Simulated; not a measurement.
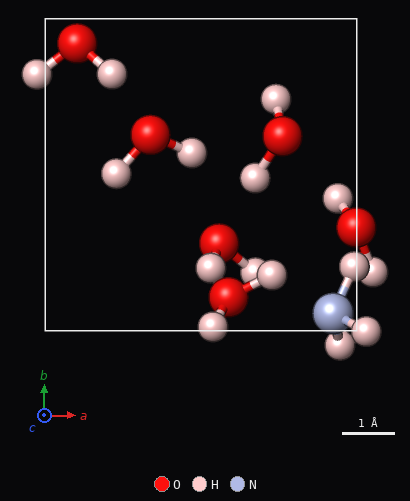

Starting frame of a dynamics run of a periodic cell with 6 H2O + 1 NH3 at 0.949 g/cm³. Style: ball-and-stick. Shown: the simulation cell, along the c axis.

Method: DFT PBEsol, scalar-relativistic, plane waves, PAW.

The input:
```yaml
crystal:
  lattice:
    - [6.02765, 0.0, 0.0]
    - [0.0, 6.02765, 0.0]
    - [0.0, 0.0, 6.02765]
  atoms:
    - { symbol: O, position: [0.0992125, 0.91704838, 0.2539887] }
    - { symbol: H, position: [0.2109129, 0.81875671, 0.32990809] }
    - { symbol: H, position: [-0.02971823, 0.81787051, 0.23789971] }
    - { symbol: O, position: [0.33428997, 0.62355032, 0.47808397] }
    - { symbol: H, position: [0.22484579, 0.49918466, 0.46744628] }
    - { symbol: H, position: [0.4670666, 0.5657306, 0.40504683] }
    - { symbol: O, position: [0.75767104, 0.61957509, 0.12734861] }
    - { symbol: H, position: [0.67019411, 0.48525631, 0.06357717] }
    - { symbol: H, position: [0.73696549, 0.73801952, 0.01948549] }
    - { symbol: O, position: [0.58468322, 0.1028712, 0.39889697] }
    - { symbol: H, position: [0.53477465, 0.00782687, 0.51925402] }
    - { symbol: H, position: [0.72410704, 0.17401746, 0.44694436] }
    - { symbol: O, position: [0.99445236, 0.32659949, 0.40034115] }
    - { symbol: H, position: [0.9353223, 0.41979341, 0.27911895] }
    - { symbol: H, position: [1.04780367, 0.1836083, 0.33228144] }
    - { symbol: O, position: [0.55439935, 0.27542683, 0.99035089] }
    - { symbol: H, position: [0.67108078, 0.18151877, 0.9167434] }
    - { symbol: H, position: [0.52786543, 0.19614336, 1.13191504] }
    - { symbol: "N", position: [-0.07984906, 0.0507275, 0.8131556] }
    - { symbol: H, position: [-0.01202676, 0.20084385, 0.76332998] }
    - { symbol: H, position: [0.02651502, -0.00718951, 0.93583413] }
    - { symbol: H, position: [-0.05812437, -0.05121035, 0.67670282] }
basis:
  ecutwfc: 420.0
kpoints:
  mp_grid: { grid: [1, 1, 1] }
hamiltonian:
  xc: pbesol
scf:
  occupations: { method: fermi_dirac, width: 0.02 }
  lower_state_search: "off"
md:
  timestep: 0.5
  n_steps: 300
  ensemble: nvt_langevin
  temperature: 500.0
  initial_velocities: maxwell_boltzmann
  seed: 393841
  friction: 0.02
  masses: [{ species: H, mass: 2.014 }]
```

Launched with:
```bash
dft run input.yaml --threads 1 --pin off --max-ram 3072MiB --backend cpu --events-out ev --progress --plain --runs-dir out
```

**Predict how the run goes.**

The mean temperature in the second half is 500 K (standard deviation 71 K). The potential energy still changes at the end, so equilibrium isn't shown. The potential energy in the second half lies on average 65.9 meV per atom above the first frame. Root-mean-square distances from the starting positions over the second half, with the common drift of all atoms taken out: H 0.84 Å, N 0.67 Å, O 0.55 Å. The heavy atoms stay within a fraction of a molecule's size of their starting places; so short a run doesn't tell a liquid from a solid.

Along the run (each row but the first and the last is the mean over the interval that it begins):

| time (fs) | potential energy (meV/atom) | T (K) |
| --- | --- | --- |
| 0.0 | 0.0 | 477 |
| 15.0 | 37.1 | 404 |
| 30.0 | 36.6 | 454 |
| 45.0 | 40.5 | 482 |
| 60.0 | 46.6 | 464 |
| 75.0 | 51.1 | 437 |
| 90.0 | 56.4 | 492 |
| 105.0 | 73.9 | 487 |
| 120.0 | 77.1 | 545 |
| 135.0 | 71.0 | 540 |
| 150.0 | 74.3 | 458 |

The paths of the atoms:

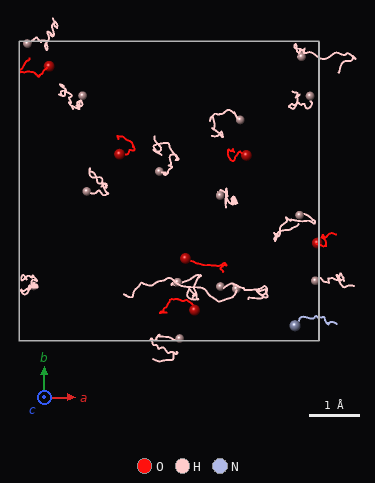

Limits of the set-up: masses were changed (H 2.014 u), which shifts the vibrations; the periodic images lie only 6.0 Å apart, so the values are limited by the cell's size.

Cost: 4.7 min on 1 thread of Arm Neoverse V2, on a shared host, peak memory 0.33 GiB.
